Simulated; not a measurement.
## Electronic structure of ZnSnP₂ in real space

The calculation's input:

```
crystal:
  lattice:
    - [4.0383009777, 0.0, 0.0]
    - [0.0, 4.0383009777, 0.0]
    - [0.0, 0.0, 11.1556086218]
  atoms:
    - { symbol: Zn, position: [0.5, 0.0, 0.897494368] }
    - { symbol: P, position: [0.5, 0.5, 0.0] }
    - { symbol: Zn, position: [0.0, 0.5, 0.102505632] }
    - { symbol: P, position: [0.0, 0.0, 0.2247347758] }
    - { symbol: Sn, position: [0.5, 0.0, 0.3550832733] }
    - { symbol: P, position: [0.5, 0.5, 0.5] }
    - { symbol: Sn, position: [0.0, 0.5, 0.6449167267] }
    - { symbol: P, position: [0.0, 0.0, 0.7752652242] }
kpoints:
  mp_grid: { grid: [8, 8, 4] }
  band_path:
    path:
      - [0.0, 0.0, 0.0]
      - [0.0, 0.5, 0.0]
      - [0.5, 0.5, 0.0]
      - [0.0, 0.0, 0.5]
      - [0.0, 0.5, 0.5]
      - [0.5, 0.5, 0.5]
    npoints: 1
hamiltonian:
  xc: r2scan
  dispersion: rvv10
scf:
  occupations: { method: fermi_dirac, width: 0.03 }
  n_extra_bands: 6
output:
  forces: true
  stress: true
  eigenvalues: true
  write_density: true
  write_potential: true
  elf: true
  volumetric_format: npy
```

Command:

```sh
dft run input.yaml --threads 4 --pin off --max-ram 4608MiB --backend cpu --events-out ev --progress --plain --runs-dir out
```

Below, planes, directions and counts refer to the conventional cell (a = 4.04 Å, b = 4.04 Å, c = 11.16 Å, α = 90.00°, β = 90.00°, γ = 90.00°).

Space group P-4m2; started from the II-IV-V2 ordering on zincblende lattice prototype, which need not be the ambient phase.

All numbers below come from an electronic-structure code, DFT, r2SCAN+rVV10, plane waves, PAW.

The density is the valence pseudo-density of a PAW calculation; it isn't the true density close to the nuclei.

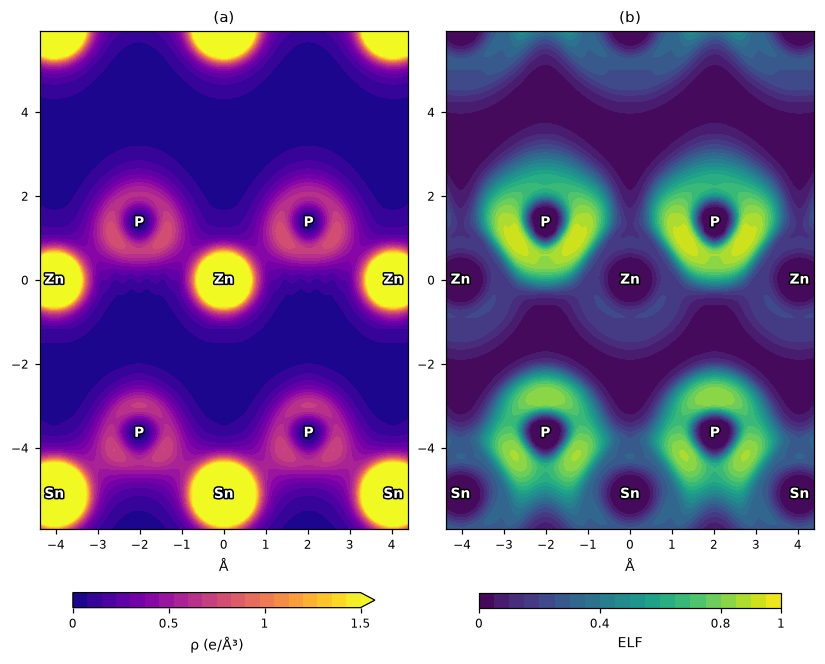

Figure 1. (a) valence electron density; (b) ELF on the (100) plane of the conventional cell.

### Interpret the plot.

Atoms in the plane: Zn, P and Sn. Sn–P (2.49 Å): ρ at the midpoint is about 0.53 e/Å³; the ELF peaks at about 0.85 in the valence shell of P, 0.9 Å from its nucleus, and is about 0.70 at the midpoint. Zn–P (2.44 Å): the density is about 0.43 e/Å³ at the midpoint; the ELF peaks at about 0.95 in the valence shell of P, 0.8 Å from its nucleus, and is about 0.60 at the midpoint. Between the atoms the lowest density in this plane is 0.006 e/Å³.

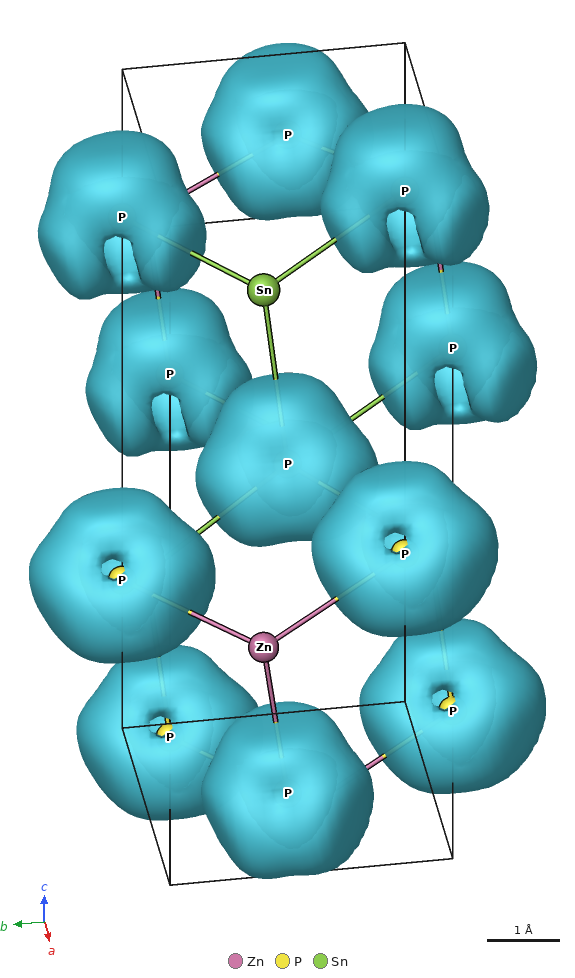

Figure 2. Isosurface of the ELF at 0.7 (cyan), seen at an oblique angle. Core shells and regions of very low density are left out. Sticks mark near contacts.

### Describe the localisation domains.

The surface consists of two regions on P in which the atom's valence shell and bonds are merged and two regions wrapped around P (the valence shell of each), counted in one cell of 8 atoms. Any copies at cell faces, edges or corners count once. Profiles from the grid: Zn–P (2.32 Å): the ELF peaks at about 0.90 in the valence shell of P, 0.9 Å from its nucleus, and is about 0.65 at the midpoint.

### Does the calculation give a band gap?

It is gapped, with a Kohn–Sham gap of 0.29 eV at the computed k-points, an upper bound to the gap of this method.

Timing: the r2SCAN+rVV10 single point behind this (8 atoms in its input) took 25 s of wall time on 4 threads of Arm Neoverse V2, with a peak memory of 1.1 GiB. The host was shared, so the time is rough. The program was a development build.
